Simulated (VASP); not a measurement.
## Geometry relaxation of CdS

System: CdS (Fm-3m, 2 atoms in the cell).
Method: DFT, PBE, plane waves, PAW (VASP 6.6.1).

The structure was built on a prototype by a generator.

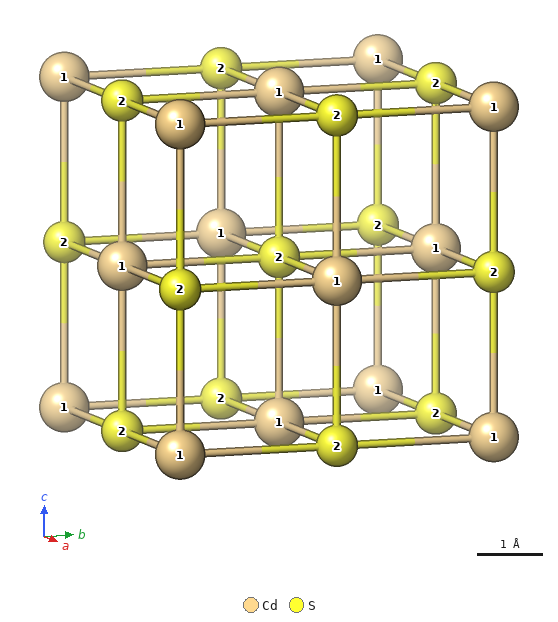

**Figure 1.** The input geometry (ball-and-stick view of the cell 4 times as large as that of the calculation, set on its symmetry axes, seen slightly off an axis; atoms are numbered from 1 in the order of the input). Near neighbours in the crystal (not all of them lie inside the picture): Cd has 6 S at 2.58 Å; S has 6 Cd at 2.58 Å.

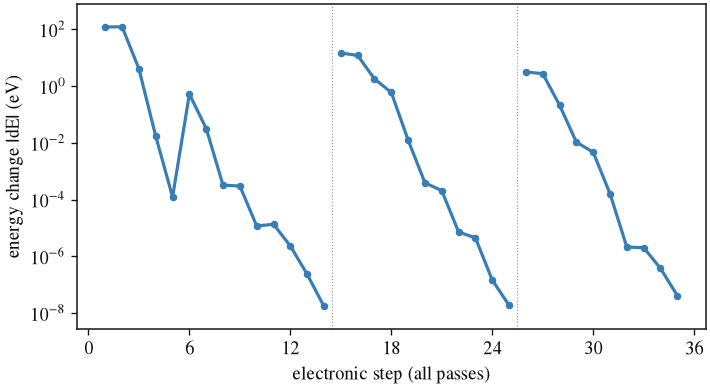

**Figure 2.** Convergence of the self-consistent field: energy change |dE| against the electronic step. Each stretch between dotted lines is the SCF of one geometry step of a relaxation. The 3 ionic steps take 10 to 14 electronic steps each. The density is held fixed in the first few steps, and dE rises again when its update begins.

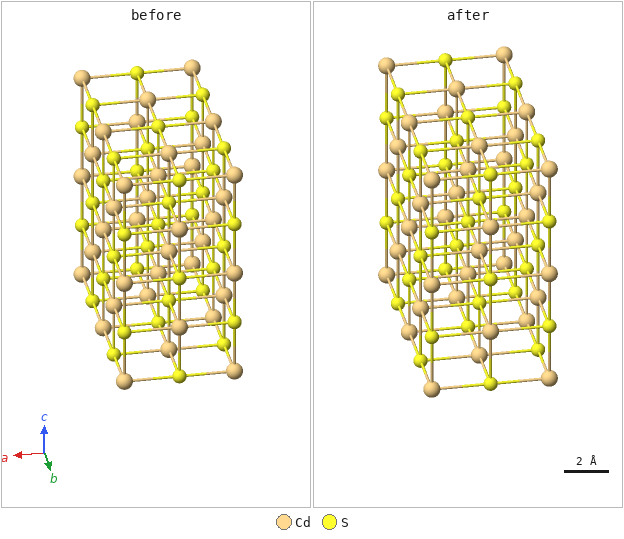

**Figure 3.** Before (left) and after (right) the relaxation, at one scale (ball-and-stick view of the cell 4 times as large as that of the calculation, set on its symmetry axes, repeated 1 × 2 × 2, seen at an oblique angle). The atoms keep their places relative to the cell (all moves are under 0.005 Å). The drawn cell changes as follows: a = b = c 5.157 → 5.504 Å (+6.7 %); the volume changes by +21.6 %. Among the contacts that change: Cd1–S2 2.579 → 2.752 Å. The space group stays Fm-3m (No. 225). (Atoms are counted from 1 in the order of the input.)

These pictures come from the run below.

INCAR:
```
ENCUT = 600.000000
SIGMA = 0.020000
EDIFF = 1.00e-07
EDIFFG = -5.00e-03
GGA = PE
PREC = Accurate
IBRION = 2
ISIF = 3
ISMEAR = -1
NBANDS = 16
NELM = 120
NSW = 40
LASPH = .TRUE.
LCHARG = .FALSE.
LWAVE = .FALSE.
LREAL = .FALSE.
```

KPOINTS:
```
KPOINTS created by Atomic Simulation Environment
0
Gamma
8 8 8
0 0 0
```

POSCAR:
```
Cd S
 1.0000000000000000
     0.0000000000000000    2.5785930000000001    2.5785930000000001
     2.5785930000000001    0.0000000000000000    2.5785930000000001
     2.5785930000000001    2.5785930000000001    0.0000000000000000
 Cd  S
   1   1
Cartesian
  0.0000000000000000  0.0000000000000000  0.0000000000000000
  2.5785930000000001  2.5785930000000001  2.5785930000000001
```

OSZICAR:
```
N       E                     dE             d eps       ncg     rms          rms(c)
DAV:   1     0.121281413893E+03    0.12128E+03   -0.10571E+04   976   0.123E+03
DAV:   2    -0.191375093199E+01   -0.12320E+03   -0.11616E+03  1080   0.283E+02
DAV:   3    -0.598340798875E+01   -0.40697E+01   -0.40588E+01  1144   0.533E+01
DAV:   4    -0.600059652439E+01   -0.17189E-01   -0.17187E-01  1120   0.351E+00
DAV:   5    -0.600071999945E+01   -0.12348E-03   -0.12347E-03  1168   0.293E-01    0.115E+01
DAV:   6    -0.547783781482E+01    0.52288E+00   -0.74893E-01  1280   0.129E+01    0.896E+00
DAV:   7    -0.544587864675E+01    0.31959E-01   -0.22263E-01  1104   0.351E+00    0.397E+00
DAV:   8    -0.544555592278E+01    0.32272E-03   -0.26565E-02  1072   0.220E+00    0.494E-01
DAV:   9    -0.544525484983E+01    0.30107E-03   -0.27821E-03  1160   0.855E-01    0.807E-02
DAV:  10    -0.544524307693E+01    0.11773E-04   -0.21964E-04  1128   0.222E-01    0.383E-02
DAV:  11    -0.544525649779E+01   -0.13421E-04   -0.28440E-05  1128   0.595E-02    0.115E-02
DAV:  12    -0.544525882008E+01   -0.23223E-05   -0.80437E-06  1104   0.390E-02    0.595E-03
DAV:  13    -0.544525858647E+01    0.23361E-06   -0.15286E-06  1208   0.184E-02    0.142E-03
DAV:  14    -0.544525856926E+01    0.17212E-07   -0.11436E-07   808   0.326E-03
   1 F= -.54452586E+01 E0= -.54452300E+01  d E =-.544526E+01
       N       E                     dE             d eps       ncg     rms          rms(c)
DAV:   1    -0.201453540448E+02   -0.14700E+02   -0.34032E+02   960   0.238E+02    0.591E+01
DAV:   2    -0.813452083651E+01    0.12011E+02   -0.27569E+01   984   0.602E+01    0.205E+01
DAV:   3    -0.633929618458E+01    0.17952E+01   -0.20852E+00  1152   0.178E+01    0.192E+01
DAV:   4    -0.574122962095E+01    0.59807E+00   -0.10622E+00  1144   0.113E+01    0.607E+00
DAV:   5    -0.572871932555E+01    0.12510E-01   -0.72938E-02   968   0.299E+00    0.112E+00
DAV:   6    -0.572832825488E+01    0.39107E-03   -0.10975E-03  1216   0.408E-01    0.745E-01
DAV:   7    -0.572853503002E+01   -0.20678E-03   -0.12212E-03  1016   0.322E-01    0.849E-02
DAV:   8    -0.572852778711E+01    0.72429E-05   -0.97362E-05  1072   0.118E-01    0.169E-02
DAV:   9    -0.572853224965E+01   -0.44625E-05   -0.60844E-06  1080   0.169E-02    0.116E-02
DAV:  10    -0.572853239559E+01   -0.14594E-06   -0.25787E-06  1056   0.204E-02    0.208E-03
DAV:  11    -0.572853241439E+01   -0.18799E-07   -0.16523E-07   960   0.519E-03
   2 F= -.57285324E+01 E0= -.57285045E+01  d E =-.283274E+00
       N       E                     dE             d eps       ncg     rms          rms(c)
DAV:   1    -0.885692742967E+01   -0.31284E+01   -0.54661E+01  1008   0.786E+01    0.122E+01
DAV:   2    -0.610304321160E+01    0.27539E+01   -0.66545E+00  1008   0.405E+01    0.347E+00
DAV:   3    -0.588901883851E+01    0.21402E+00   -0.67296E-01  1152   0.682E+00    0.249E+00
DAV:   4    -0.587838874113E+01    0.10630E-01   -0.18171E-02  1016   0.125E+00    0.158E+00
DAV:   5    -0.587372177322E+01    0.46670E-02   -0.43623E-03  1048   0.666E-01    0.485E-01
DAV:   6    -0.587388388674E+01   -0.16211E-03   -0.13111E-03  1072   0.362E-01    0.853E-02
DAV:   7    -0.587388599649E+01   -0.21097E-05   -0.44092E-05  1072   0.565E-02    0.189E-02
DAV:   8    -0.587388395909E+01    0.20374E-05   -0.53246E-06  1080   0.291E-02    0.720E-03
DAV:   9    -0.587388433620E+01   -0.37711E-06   -0.61187E-07  1128   0.659E-03    0.210E-03
DAV:  10    -0.587388437773E+01   -0.41533E-07   -0.52404E-08   720   0.213E-03
   3 F= -.58738844E+01 E0= -.58738759E+01  d E =-.428626E+00
```

Parts of OUTCAR:
```
k-points           NKPTS =     29   k-points in BZ     NKDIM =     29   number of bands    NBANDS=     16

   NELECT =      18.0000    total number of electrons

   dimension x,y,z NGX =    30 NGY =   30 NGZ =   30
   dimension x,y,z NGXF=    60 NGYF=   60 NGZF=   60

  energy-cutoff  :      600.00
  volume of cell :       41.69
      direct lattice vectors                 reciprocal lattice vectors
    -0.000000000  2.752200881  2.752200881    -0.181672785  0.181672785  0.181672785
     2.752200881  0.000000000  2.752200881     0.181672785 -0.181672785  0.181672785
     2.752200881  2.752200881  0.000000000     0.181672785  0.181672785 -0.181672785

 k-points in reciprocal lattice and weights: KPOINTS created by Atomic Simulation Env
   0.00000000  0.00000000  0.00000000       0.002
   0.12500000  0.00000000  0.00000000       0.016
   0.25000000  0.00000000  0.00000000       0.016
   0.37500000  0.00000000  0.00000000       0.016
   0.50000000  0.00000000  0.00000000       0.008
   0.12500000  0.12500000  0.00000000       0.012
   0.25000000  0.12500000  0.00000000       0.047
   0.37500000  0.12500000  0.00000000       0.047
   0.50000000  0.12500000  0.00000000       0.047
  -0.37500000  0.12500000  0.00000000       0.047
  -0.25000000  0.12500000  0.00000000       0.047
  -0.12500000  0.12500000  0.00000000       0.023
   0.25000000  0.25000000  0.00000000       0.012
   0.37500000  0.25000000  0.00000000       0.047
   0.50000000  0.25000000  0.00000000       0.047
  -0.37500000  0.25000000  0.00000000       0.047
  -0.25000000  0.25000000  0.00000000       0.023
   0.37500000  0.37500000  0.00000000       0.012
   0.50000000  0.37500000  0.00000000       0.047
  -0.37500000  0.37500000  0.00000000       0.023
   0.50000000  0.50000000  0.00000000       0.006
   0.37500000  0.25000000  0.12500000       0.047
   0.50000000  0.25000000  0.12500000       0.094
  -0.37500000  0.25000000  0.12500000       0.047
   0.50000000  0.37500000  0.12500000       0.047
  -0.37500000  0.37500000  0.12500000       0.094
  -0.25000000  0.37500000  0.12500000       0.047
  -0.37500000  0.50000000  0.12500000       0.023
  -0.25000000  0.50000000  0.25000000       0.012

 E-fermi :   2.8717

 k-point     1 :       0.0000    0.0000    0.0000
  band No.  band energies     occupation
      1      -9.9426      2.00000
      2      -4.8506      2.00000
      3      -4.8506      2.00000
      4      -4.8506      2.00000
      5      -4.8502      2.00000
      6      -4.8502      2.00000
      7       2.0256      2.00000
      8       2.0256      2.00000
      9       2.0256      2.00000
     10       3.5625      0.00000
     11      11.9564      0.00000
     12      11.9564      0.00000
     13      11.9564      0.00000
     14      14.0498      0.00000
     15      14.0498      0.00000
     16      14.0498      0.00000

 k-point     2 :       0.1250    0.0000    0.0000
  band No.  band energies     occupation
      1      -9.8133      2.00000
      2      -4.8947      2.00000
      3      -4.8947      2.00000
      4      -4.8642      2.00000
      5      -4.8226      2.00000
      6      -4.8226      2.00000
      7       0.8714      2.00000
      8       2.1170      2.00000
      9       2.1170      2.00000
     10       4.7104      0.00000
     11      10.7511      0.00000
     12      11.6155      0.00000
     13      11.6155      0.00000
     14      12.9634      0.00000
     15      12.9634      0.00000
     16      13.7646      0.00000

 k-point     3 :       0.2500    0.0000    0.0000
  band No.  band energies     occupation
      1      -9.4675      2.00000
      2      -4.9985      2.00000
      3      -4.9985      2.00000
      4      -4.9149      2.00000
      5      -4.7545      2.00000
      6      -4.7545      2.00000
      7      -0.5948      2.00000
      8       2.3497      2.00000
      9       2.3497      2.00000
     10       5.9862      0.00000
     11       9.5379      0.00000
     12      10.1905      0.00000
     13      10.1905      0.00000
     14      13.5470      0.00000
     15      13.5501      0.00000
     16      13.5501      0.00000

 k-point     4 :       0.3750    0.0000    0.0000
  band No.  band energies     occupation
      1      -9.0545      2.00000
      2      -5.0980      2.00000
      3      -5.0980      2.00000
      4      -5.0141      2.00000
      5      -4.6850      2.00000
      6      -4.6850      2.00000
      7      -1.6496      2.00000
      8       2.6070      2.00000
      9       2.6070      2.00000
     10       6.3369      0.00000
     11       9.0657      0.00000
     12       9.0657      0.00000
     13       9.2984      0.00000
     14      14.1001      0.00000
     15      14.8046      0.00000
     16      14.8046      0.00000

 k-point     5 :       0.5000    0.0000    0.0000
  band No.  band energies     occupation
      1      -8.8538      2.00000
      2      -5.1381      2.00000
      3      -5.1381      2.00000
      4      -5.0829      2.00000
      5      -4.6558      2.00000
      6      -4.6558      2.00000
      7      -2.0315      2.00000
      8       2.7241      1.99875
      9       2.7241      1.99875
     10       6.2605      0.00000
     11       8.6506      0.00000
     12       8.6506      0.00000
     13       9.3942      0.00000
     14      14.9402      0.00000
     15      15.7072      0.00000
     16      15.7072      0.00000

 [... the levels of 23 k-points are left out ...]

 k-point    29 :      -0.2500    0.5000    0.2500
  band No.  band energies     occupation
      1      -8.9318      2.00000
      2      -4.9806      2.00000
      3      -4.8456      2.00000
      4      -4.8456      2.00000
      5      -4.5931      2.00000
      6      -4.1239      2.00000
      7      -0.3807      2.00000
      8      -0.3807      2.00000
      9      -0.0635      2.00000
     10       6.0797      0.00000
     11       9.4205      0.00000
     12      10.3834      0.00000
     13      10.3834      0.00000
     14      15.5892      0.00000
     15      15.5892      0.00000
     16      17.3343      0.00000

  Total        0.0012023      0.0012023      0.0012023      0.0000000      0.0000000     -0.0000000
  in kB        0.0462004      0.0462004      0.0462004      0.0000000      0.0000000     -0.0000000
  external PRESSURE =       0.0462004 kB  Pullay stress =       0.0000000 kB

 POSITION                                       TOTAL-FORCE (eV/Angst)
 -----------------------------------------------------------------------------------
      0.00000      0.00000      0.00000         0.000000      0.000000     -0.000000
      2.75220      2.75220      2.75220        -0.000000     -0.000000      0.000000
 -----------------------------------------------------------------------------------
    total drift:                               -0.000000      0.000000      0.000000

  FREE ENERGIE OF THE ION-ELECTRON SYSTEM (eV)
  ---------------------------------------------------
  free  energy   TOTEN  =        -5.8738843777 eV

  energy  without entropy=       -5.8738675088  energy(sigma->0) =       -5.87387594
```

CONTCAR:
```
Cd S
   1.00000000000000
    -0.0000000000000000    2.7522008806587746    2.7522008806587746
     2.7522008806587746    0.0000000000000000    2.7522008806587746
     2.7522008806587746    2.7522008806587746    0.0000000000000000
  Cd              S
     1     1
Direct
     0.0000000000000000    0.0000000000000000    0.0000000000000000
     0.5000000000000000    0.5000000000000000    0.5000000000000000

  0.00000000E+00  0.00000000E+00  0.00000000E+00
  0.00000000E+00  0.00000000E+00  0.00000000E+00
```

Results in brief:

- outcome: converged
- space group (tolerance 0.01 Å): Fm-3m (225)
- electrons treated: 18
- free energy: −5.8739 eV
- Fermi energy: 2.872 eV
- pressure: 0.00 GPa
- final volume: 41.69 Å³
- largest force (length of the vector) at the end: under 0.001 eV/Å
- final cell: a = 3.892 Å, b = 3.892 Å, c = 3.892 Å, α = 60.00°, β = 60.00°, γ = 60.00°

Remarks:

The volume changed by more than 5 % on the plane waves of the start, so the result carries a basis error; a second relaxation from the end is advised.
